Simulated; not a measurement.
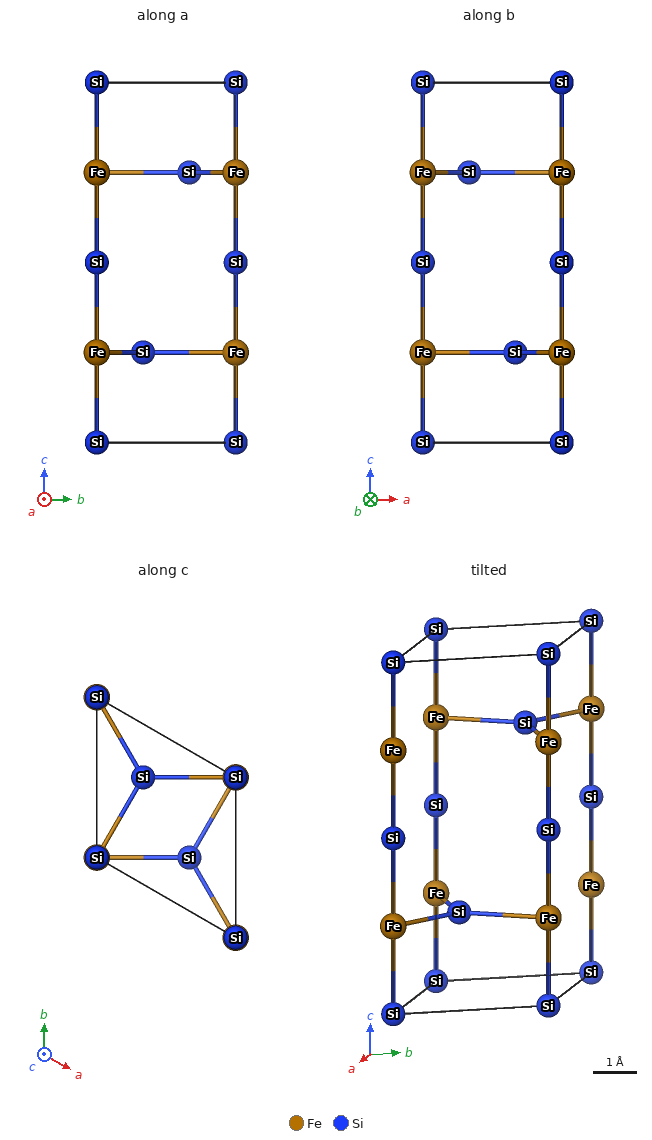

We look at a ball-and-stick model of the crystal along the a axis, along the b axis, along the c axis and slightly off an axis. The edges of the conventional unit cell are marked.

Lattice parameters: a = 3.815 Å, b = 3.815 Å, c = 8.566 Å, α = 90.00°, β = 90.00°, γ = 120.00°. Put a along x and b in the xy plane.

Question: Reconstruct the structure as a POSCAR file.

Answer:
```
Fe Si
1.0
     3.815    0.000    0.000
    -1.908    3.304    0.000
     0.000    0.000    8.566
Fe Si
2 4
Direct
  0.0000 0.0000 0.2500
  0.0000 0.0000 0.7500
  0.0000 0.0000 0.0000
  0.0000 0.0000 0.5000
  0.6667 0.3333 0.2500
  0.3333 0.6667 0.7500
```

Starting structure: a random cell made by a generator, so it need not be a real form of the compound. A relaxation with DFT PBE, scalar-relativistic, plane waves, PAW gave the geometry drawn.

Cost: the PBE cell relaxation behind this (6 atoms in its input) needed 64 s on one thread of Intel Xeon Platinum 8259CL (Skylake/Cascade Lake), with a peak memory of 0.57 GiB. The host was shared, and the program was a development build.
